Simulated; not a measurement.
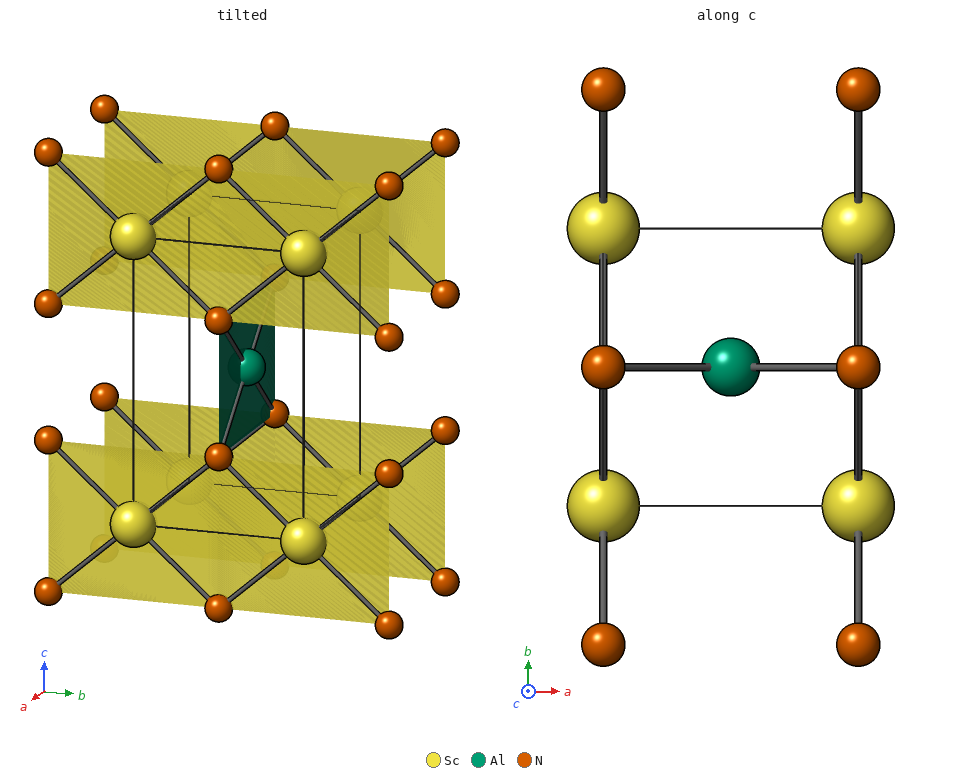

This polyhedral model is shown slightly off an axis and along the c axis. The parallelepiped is the conventional unit cell. Some neighbours outside the box are added. Cell: a = 2.98 Å, b = 3.24 Å, c = 5.36 Å, α = 90.00°, β = 90.00°, γ = 90.00°.

Starting structure: a structure type filled with these elements by a generator (whether the compound takes this form wasn't checked). Earlier steps of the study, as a rule a relaxation of our own, may have changed the cell and positions, so they can lie some per cent off the listed ones. It was run through an electronic-structure code as a DFT input.

Question: What is this?

Answer: The solid is ScAlN2. The structure has Pmmm (No. 47) symmetry and a primitive orthorhombic lattice. The cell comprises 1 formula unit: 1 Sc, 1 Al, 2 N. The polyhedra are AlN4 squares and ScN4 squares; they share corners and edges. About every Sc there are four N in a distorted square planar arrangement at about 2.1 Å. Al bonds to four N in a distorted square planar arrangement at about 2.0 Å. Each N has two Sc and two Al in a distorted tetrahedral arrangement (about 2.1 Å to Sc, 2.0 Å to Al). The bonds build a three-dimensional framework.

Run with DFT PBE, scalar-relativistic, plane waves, PAW and these settings: E_cut = 420 eV, a 16×14×10 k-point mesh, Gaussian smearing of 0.1 eV, no spin polarisation.

Question: How large a gap does the method give, if there is one?

Answer: A metal: bands cross the Fermi level.

Question: Predict the Bader charges.

Answer: Sc +1.68 e; Al +2.31 e; N -2.00 e.

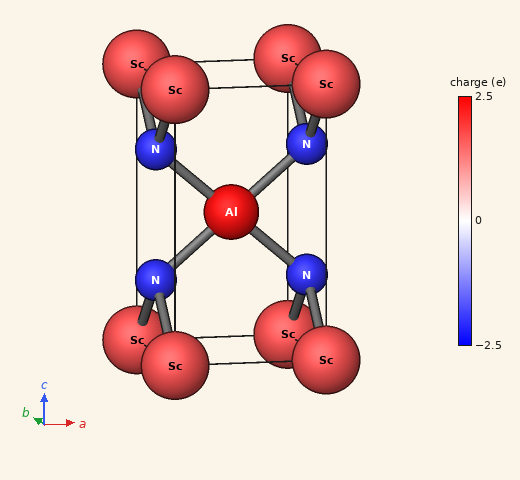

The atoms coloured by those charges. The run's cell of 4 atoms is drawn.

Question: Can this geometry be taken as optimised?

Answer: Yes. All forces vanish to within 0.01 eV/Å. The pressure is 0.0 GPa, close to zero.

Run time: the PBE single point behind this (4 atoms in its input) needed 69 s of wall time on one thread of Arm Neoverse V2, with a peak memory of 0.75 GiB. The command was `dft run input.yaml --threads 1 --pin off --max-ram 2560MiB --backend cpu --events-out ev --progress --plain --runs-dir out`. The host was shared, and the program was a development build.
